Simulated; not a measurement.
**Single-point calculation of MgO**

The run: single-point calculation of MgO (P6₃/mmc, 8 atoms in the cell). Method and program: DFT, PBE, plane waves, PAW, no spin polarisation.

The structure was built on a prototype by a generator; it need not be a known phase. Some settings of this run were made unusual or wrong on purpose. Figures and captions count atoms from 1; the log counts them from 0 in places.

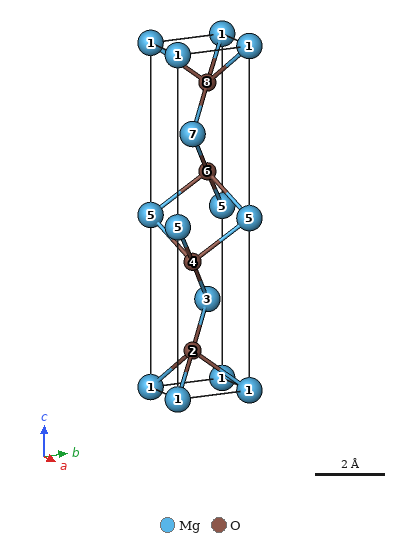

**Figure 1.** The structure (ball-and-stick view of the cell of the calculation, seen slightly off an axis; atoms are numbered from 1 in the order of the input). Near neighbours in the crystal (not all of them lie inside the picture): Mg has 6 O at 2.12 to 2.16 Å; O has 6 Mg at 2.12 to 2.16 Å.

The input
```yaml
crystal:
  lattice:
    - [2.9843599297, 0.0, 0.0]
    - [-1.4921799649, 2.5845315131, 0.0]
    - [0.0, 0.0, 10.1441779086]
  atoms:
    - { symbol: Mg, position: [0.0, 0.0, 0.0] }
    - { symbol: O, position: [0.6666666667, 0.3333333333, 0.121011331] }
    - { symbol: Mg, position: [0.3333333333, 0.6666666667, 0.25] }
    - { symbol: O, position: [0.6666666667, 0.3333333333, 0.378988669] }
    - { symbol: Mg, position: [0.0, 0.0, 0.5] }
    - { symbol: O, position: [0.3333333333, 0.6666666667, 0.621011331] }
    - { symbol: Mg, position: [0.6666666667, 0.3333333333, 0.75] }
    - { symbol: O, position: [0.3333333333, 0.6666666667, 0.878988669] }
basis:
  ecutwfc: 420
kpoints:
  mp_grid: { grid: [9, 9, 3] }
hamiltonian:
  xc: pbe
scf:
  occupations: { method: gaussian, width: 0.02 }
  max_iter: 5
output:
  forces: true
  eigenvalues: true
  stress: true
```

Run as:
```bash
dft run input.yaml --threads 1 --pin off --max-ram 2560MiB --backend cpu --events-out ev --progress --plain --runs-dir out
```

Log
```
Engine: dft, aarch64-unknown-linux-gnu
Pseudopotentials: kind: paw
Pseudopotential: Mg, paw, valence charge 10, recommended cutoff 420 eV (normal), Mg.paw
Pseudopotential: O, paw, valence charge 6, recommended cutoff 420 eV (normal), O.paw
Functional definition: PBE
  parameter kappa = 0.804
  parameter beta = 0.06672455060314922
  exchange = pbe_x(kappa = kappa, mu = beta*pi^2/3)
  correlation = pbe_c(beta = beta)
Crystal: 8 atoms, lattice volume = 78.244 Å³
Basis set: ecut = 420 eV, 1509 PW (Γ), exchange–correlation on 40×40×144 points (8 copies of the dense FFT grid, shifted against one another)
Bands: 40, of which v1, the nominal top of the filled ones, is band 32 counted from 1 (31 counted from 0)
Symmetry: 24 space group operations
Space group: P63/mmc (ITA 194), of the structure as read, at distance tolerance 4.3e-5 Å
k-points: 24 of 243
Non-local potential: Mg, projectors of the file, l = 0: 3, l = 1: 2, l = 2: 1
Non-local potential: O, projectors of the file, l = 0: 2, l = 1: 2, l = 2: 1
PAW form: soft (Blöchl's): semilocal exchange-correlation on the pseudo side does not see the compensation charge
PAW one-centre angular grid: Mg, 110 points (default); XC on 64 Gauss nodes
PAW one-centre angular grid: O, 110 points (default); XC on 64 Gauss nodes
Initial density: superposition of atomic densities (neutral atoms: chi_scale 0, normalization atom), corrected by the library's trained network
Initial wavefunctions: pseudopotential atomic-orbital guess
Functional: x = pbe(κ = 0.804, μ = 0.2195149727645171), c = pbe(β = 0.06672455060314922)
SCF iter   1: F=—  HF=-9975.608692 eV  |F-HF|=—  |Δ(HF+E_count)|=         —  Δρ=9.08e-4  dr2=4.14e-4  ethr=1.77e-3  ⟨swp⟩=6.6  Hψ=4158  notcnv=0  defer=1
preconditioner: auto → Resta (q_TF=auto, 2.638 Å⁻¹)  ε∞=3.4  [insulator: Δε(μ)=3.636 eV  Ē_g=15.227 eV  σ=0.020 eV  W_gap=1.00  n_scr=26 (ndim 8)  ℏωp=23.7 eV  f_vac=0.000  D(μ)=0.00/eV (n_scr^D=0)  ε∞_Penn≈3.4]
SCF iter   2: F=—  HF=-9975.608576 eV  |F-HF|=—  |Δ(HF+E_count)|=   1.16e-4  Δρ=5.06e-4  dr2=1.38e-4  ethr=6.47e-7  ⟨swp⟩=2.1  Hψ=1980  notcnv=0  defer=41
SCF iter   3: F=—  HF=-9975.608860 eV  |F-HF|=—  |Δ(HF+E_count)|=   2.84e-4  Δρ=1.28e-4  dr2=7.18e-6  ethr=2.16e-7  ⟨swp⟩=3.6  Hψ=4052  notcnv=0
automatic band count: iteration 3 solves 38 bands in place of 40: the levels show a gap, and the empty bands left out lie too high to hold charge; the band table lists the bands solved (type scf.n_extra_bands for more)
SCF iter   4: F=—  HF=-9975.608837 eV  |F-HF|=—  |Δ(HF+E_count)|=   2.28e-5  Δρ=4.12e-5  dr2=6.76e-7  ethr=1.12e-8  ⟨swp⟩=1.5  Hψ=2815  notcnv=0
SCF iter   5: F=-9975.608837 eV  HF=-9975.608837 eV  |F-HF|=4.14e-9  |Δ(HF+E_count)|=   2.00e-7  Δρ=6.03e-6  dr2=1.61e-8  ethr=1.56e-10  ⟨swp⟩=11.5  Hψ=5537  notcnv=0
automatic band count: iteration 5 solves 40 bands in place of 38: the SCF can't look for a level among the bands left out, or has no iteration left to take one in, so it keeps every band
SCF 1 converged in 5 iterations: F = -9975.608837 eV  dr2 = 1.61e-8
  greatest PAW one-centre occupation: 1.000 electrons in one spin orbital (limit 2), on the Mg atom at site 4 (counted from 0), in its partial waves of l = 0
SCF converged after 5 iterations
Free energy (F): -9975.608837 eV
Harris-Foulkes:  -9975.608837 eV  (|F-HF|=4.14e-9)
Internal energy: -9975.608837 eV  (E = F + TS)
E sigma→0 (E₀):  -9975.608837 eV
Fermi energy:    9.701203 eV
--- Per-component energies (eV) ---
  E_band       = -1204.643930
  E_kinetic    = 1019.245537
  E_local      = -6539.056808  (includes V_loc(G=0)·N_el)
  E_nonlocal   = 571.143629
  E_hartree    = 2266.765953
  E_xc         = -419.739048
  E_vxc        = -537.794901  (∫ρ·V_xc dr)
  E_paw        = -1800.700468  (= ΣΔE_a)
  E_vpaw       = -251.724932  (= ΣTr[D̂ρ^β])
  E_aug_tail   = 0.009946  (compensation charges beyond the density's cutoff)
  E_ewald      = -5073.277577
  E_smearing   = -0.000000  (= −TS)
  E_closure    = -0.000000  (closes the sum)
  Σ components = -9975.608837   (vs F -9975.608837, Δ=0.00e0)
--- Forces (eV/Å), atoms counted from 1 ---
  atom   1  Mg     0.00000000     0.00000000    -0.00000000
  atom   2  O     -0.00000000     0.00000000    -0.00084460
  atom   3  Mg    -0.00000000     0.00000000    -0.00000000
  atom   4  O     -0.00000000     0.00000000     0.00084460
  atom   5  Mg     0.00000000     0.00000000     0.00000000
  atom   6  O      0.00000000    -0.00000000    -0.00084460
  atom   7  Mg     0.00000000    -0.00000000     0.00000000
  atom   8  O      0.00000000    -0.00000000     0.00084460
  max |Σ_I F_I| component: 2.54e-17 eV/Å
--- Stress (GPa, compression-positive) ---
       -0.014927      -0.000000       0.000000
       -0.000000      -0.014927       0.000000
        0.000000       0.000000       0.004685
  P = ⅓ Tr σ = -0.0084 GPa (-0.084 kbar)
--- Band table (eV; the first three rows and the last of 24) ---
  k-point 0: bands = ["-65.2031", "-65.2031", "-64.5802", "-64.5802", "-31.9499", "-31.9499", "-31.9499", "-31.9499", "-31.9346", "-31.9329", "-31.3451", "-31.3432", "-31.3116", "-31.3116", "-31.3116", "-31.3116", "-9.4073", "-8.8549", "-8.8314", "-8.1737", "2.9983", "4.8149", "5.2337", "7.1898", "7.1898", "7.4767", "7.4767", "7.4868", "7.4868", "7.7990", "7.7990", "7.8227", "11.5200", "13.3260", "14.5199", "15.9938", "18.6265", "19.1641", "21.4249", "22.1286"]
  k-point 1: bands = ["-65.2031", "-65.2031", "-64.5802", "-64.5802", "-31.9499", "-31.9499", "-31.9499", "-31.9499", "-31.9341", "-31.9333", "-31.3446", "-31.3436", "-31.3116", "-31.3116", "-31.3116", "-31.3116", "-9.3363", "-9.1358", "-8.5246", "-8.2715", "3.2535", "3.9614", "6.2364", "7.2277", "7.2277", "7.3177", "7.3330", "7.3330", "7.6374", "7.6374", "7.7550", "7.7550", "11.9423", "12.7763", "14.9905", "15.6608", "18.8676", "19.1331", "21.4847", "21.8335"]
  k-point 2: bands = ["-65.2025", "-65.2025", "-64.5796", "-64.5796", "-31.9567", "-31.9567", "-31.9514", "-31.9514", "-31.9331", "-31.9317", "-31.3436", "-31.3419", "-31.3188", "-31.3188", "-31.3132", "-31.3132", "-9.2974", "-8.7596", "-8.7538", "-8.1199", "3.1596", "4.7995", "5.2964", "6.7155", "6.8125", "6.9600", "7.1019", "7.3561", "7.3885", "7.4031", "7.7155", "7.8822", "12.2438", "13.7029", "15.0343", "16.5471", "18.2949", "18.9308", "21.4162", "22.1327"]
  k-point 23: bands = ["-65.1971", "-65.1971", "-64.5740", "-64.5740", "-31.9925", "-31.9925", "-31.9876", "-31.9874", "-31.9208", "-31.9208", "-31.3540", "-31.3540", "-31.3537", "-31.3537", "-31.3311", "-31.3309", "-8.1171", "-8.1171", "-7.7199", "-7.7199", "4.3110", "4.4341", "4.4341", "4.5420", "4.8036", "4.8036", "5.2570", "5.5601", "5.8512", "5.8512", "7.3075", "7.3075", "15.2907", "15.4946", "18.5352", "18.5352", "19.0904", "19.0904", "19.2004", "19.2004"]
```

Outcome

| quantity | value |
| --- | --- |
| outcome | converged |
| space group (tolerance 0.01 Å) | P6₃/mmc (194) |
| electrons treated | 64 |
| free energy | −9975.6088 eV |
| Fermi energy | 9.701 eV |
| gap on the k-point mesh | 3.64 eV |
| pressure | −0.01 GPa |
| largest force (length of the vector) | 0.001 eV/Å |
| hardware | 1 thread of Arm Neoverse V2, 112 GiB of memory available, shared host |
| wall time | 4.2 s |
| peak memory | 0.32 GiB |

The input was spoiled on purpose: too few SCF iterations. It did no harm here: the run converged, and such a setting steers only the path.
